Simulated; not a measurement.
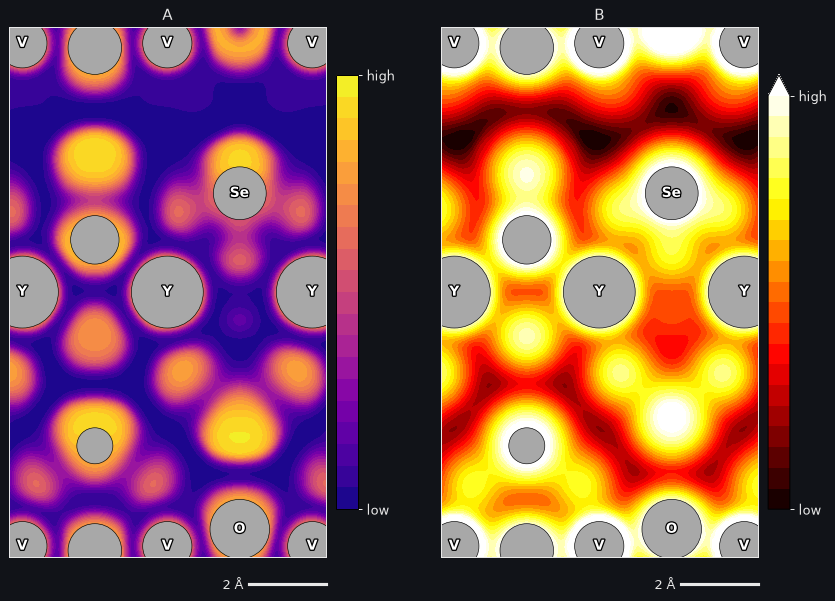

YVSe$_{2}$O$_{8}$: 2 fields on the (101) plane of the conventional cell, with unlabelled colour scales. Grey discs cover the atomic cores.

Space group Aem2; computed without spin polarisation.

Method: DFT, PBE, plane-wave PAW, default files, scalar-relativistic.

Input file:

```
crystal:
  lattice:
    - [10.4036, 0.0, 0.0]
    - [0.0, 3.7952, 4.0345615]
    - [0.0, -3.7952, 4.0345615]
  atoms:
    - { symbol: "Y", position: [0.5, 0.3421898409, 0.3421898409] }
    - { symbol: "Y", position: [0.5, 0.8421898409, 0.8421898409] }
    - { symbol: V, position: [0.0, 0.3558635686, 0.3558635686] }
    - { symbol: V, position: [0.0, 0.8558635686, 0.8558635686] }
    - { symbol: Se, position: [0.2237463823, 0.4438687044, 0.9438687044] }
    - { symbol: Se, position: [0.7762536177, 0.9438687044, 0.4438687044] }
    - { symbol: Se, position: [0.2952103197, 0.9086209655, 0.4086209655] }
    - { symbol: Se, position: [0.7047896803, 0.4086209655, 0.9086209655] }
    - { symbol: O, position: [0.1783418232, 0.3818662234, 0.2501666004] }
    - { symbol: O, position: [0.8216581768, 0.2501666004, 0.3818662234] }
    - { symbol: O, position: [0.8216581768, 0.8818662234, 0.7501666004] }
    - { symbol: O, position: [0.1783418232, 0.7501666004, 0.8818662234] }
    - { symbol: O, position: [0.0, 0.5623134532, 0.5623134532] }
    - { symbol: O, position: [0.0, 0.0623134532, 0.0623134532] }
    - { symbol: O, position: [0.0347339779, 0.0742605036, 0.5742605036] }
    - { symbol: O, position: [0.9652660221, 0.5742605036, 0.0742605036] }
    - { symbol: O, position: [0.3809761926, 0.5103102729, 0.0103102729] }
    - { symbol: O, position: [0.6190238074, 0.0103102729, 0.5103102729] }
    - { symbol: O, position: [0.3633934366, 0.1128140981, 0.6128140981] }
    - { symbol: O, position: [0.6366065634, 0.6128140981, 0.1128140981] }
    - { symbol: O, position: [0.3864241649, 0.661751112, 0.5134746571] }
    - { symbol: O, position: [0.6135758351, 0.5134746571, 0.661751112] }
    - { symbol: O, position: [0.6135758351, 0.161751112, 0.0134746571] }
    - { symbol: O, position: [0.3864241649, 0.0134746571, 0.161751112] }
kpoints:
  mp_grid: { grid: [2, 4, 4] }
scf:
  occupations: { method: fermi_dirac, width: 0.02 }
hamiltonian:
  xc: pbe
  pseudopotentials: { kind: paw }
output:
  forces: true
  stress: true
  populations: true
  efg:
    quadrupole_moments_barn: { V: -0.052, O: -0.02558 }
    contact_densities: true
  write_density: true
  write_potential: true
  elf: true
  volumetric_format: npy
relax:
  f_tol: 0.02
  max_steps: 60
```

Launched as:

```sh
dft run input.yaml --threads 4 --pin off --max-ram 8192MiB --backend cpu --events-out ev --progress --plain --runs-dir out
```

Below, planes, directions and counts refer to the conventional cell (a = 10.40 Å, b = 7.59 Å, c = 8.07 Å, α = 90.00°, β = 90.00°, γ = 90.00°).

The fields are those of the relaxed geometry.

Which field does each panel show? The fields are: electron localisation function and valence pseudo-density.

Panel A: electron localisation function. Panel B: valence pseudo-density.

Timing: a run of the calculation behind this (24 atoms in its input) took 86 s of wall time on 4 threads of Arm Neoverse V2. The host was shared, and the program was a development build.
